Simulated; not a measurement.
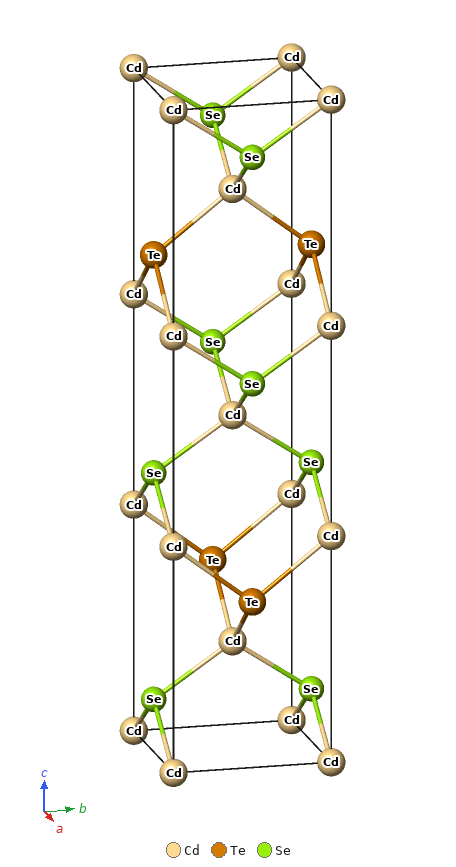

Crystal structure, ball-and-stick style, seen slightly off an axis. The parallelepiped is the conventional unit cell. Cell: a = 4.49 Å, b = 4.49 Å, c = 18.96 Å, α = 90.00°, β = 90.00°, γ = 90.00°.

Provenance: a structure type filled with these elements by a generator (whether the compound takes this form wasn't checked). Earlier steps of the study may have refined or changed the cell and positions. It went into a calculation with the program.

Notes on the structure:

The stoichiometry is Cd3TeSe2. Space group: I-4m2 (No. 119). Lattice: body-centred tetragonal. It has 12 atoms to the cell (6 Cd, 2 Te, 4 Se). About every Te there are four Cd in a tetrahedral arrangement at about 2.8 Å. Se is linked to four Cd in a tetrahedral arrangement at about 2.7 Å. Cd takes two kinds of site: 4e with two Te and two Se in a tetrahedral arrangement (about 2.8 Å to Te, 2.7 Å to Se); 2a with four Se in a tetrahedral arrangement at about 2.7 Å. The bonds build a three-dimensional framework.

Theory: DFT r2SCAN, scalar-relativistic, plane waves, PAW. Numerical settings: a cutoff energy of 500 eV, k-points about 0.17 Å⁻¹ apart, Gaussian smearing of 0.02 eV, no spin polarisation.

What does the calculation say: metal or gapped?

A semiconductor at this level, with a gap of 0.86 eV, direct.

State the Bader charges by element.

Cd +0.73 to +0.82 e; Te -0.62 e; Se -0.83 e.

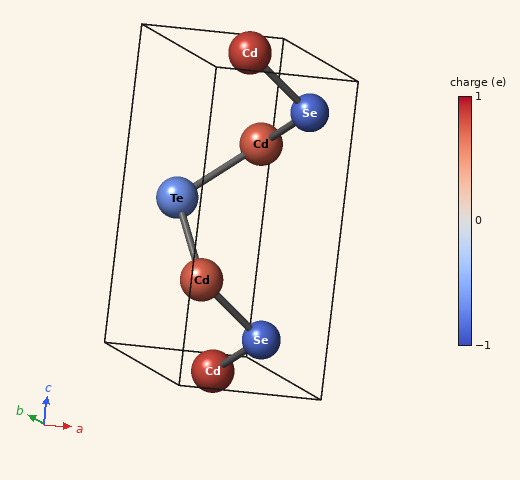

The atoms coloured by those charges. The run's cell of 6 atoms is drawn in a reduced setting, so axes and origin can differ from the first picture.

Is this the optimised geometry for these settings?

No. The largest force is 0.02 eV/Å. The pressure is -1.3 GPa, so the cell would contract.

The r2SCAN single point behind this (6 atoms in its input) needed 11 min (wall time) on one thread of Intel Xeon 6975P-C (Granite Rapids), with a peak memory of 2.2 GiB. Command: `dft run input.yaml --threads 1 --pin off --max-ram 2560MiB --backend cpu --events-out ev --progress --plain --runs-dir out`. The host was shared, and the program was a development build.
